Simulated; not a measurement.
```
CELL_PARAMETERS angstrom
2.24895 -2.24895 0.00000
2.24895 2.24895 0.00000
0.00000 0.00000 4.40795
ATOMIC_POSITIONS crystal
Ga 0.00000 0.00000 0.00000
Ga 0.50000 0.50000 0.50000
N 0.00000 0.50000 0.25000
N 0.50000 0.00000 0.75000
```

Space group I-4m2; started from the zincblende prototype, which need not be the ambient phase; changed on purpose from its base cell (uniaxial z strain -2.0%); computed pressure about 4 GPa in this cell.

Computed with DFT, r2SCAN with spin-orbit coupling, plane waves, PAW.

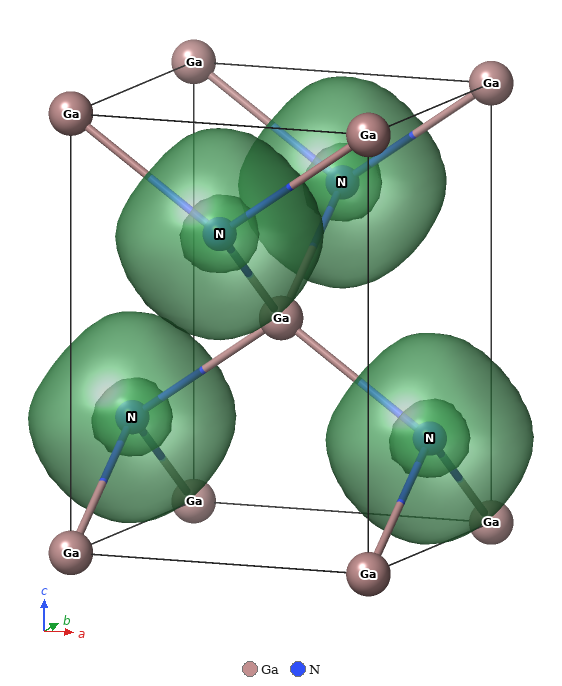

GaN. Isosurface of the electron localisation function at 0.6 (green), seen slightly off an axis. Core shells and regions of very low density are left out. Sticks mark near contacts.

In a PAW calculation such maps are meaningful between the atoms, not at the nuclei.

Identify the bonds, lone pairs and shells in this picture.

At this value the surface marks out two regions wrapped around N (the valence shell of each), counted in one cell of 4 atoms. Regions shared between cells count once.

Values along some short contacts:
Ga–N (1.93 Å): the ELF peaks at about 0.85 in the valence shell of N, 0.7 Å from its nucleus, and is about 0.50 at the midpoint.

Does the calculation give a band gap?

It is gapped, with a Kohn–Sham gap of 2.2 eV on the k-point mesh (the band edges may lie off the mesh, which would make the gap smaller).

Timing: the run behind this (2 atoms in its input) took 8.4 s of wall time on one NVIDIA H100 GPU, with 2 threads of AMD EPYC 7R13 (Zen 3). The host was shared, so the time is rough. The program was a development build.
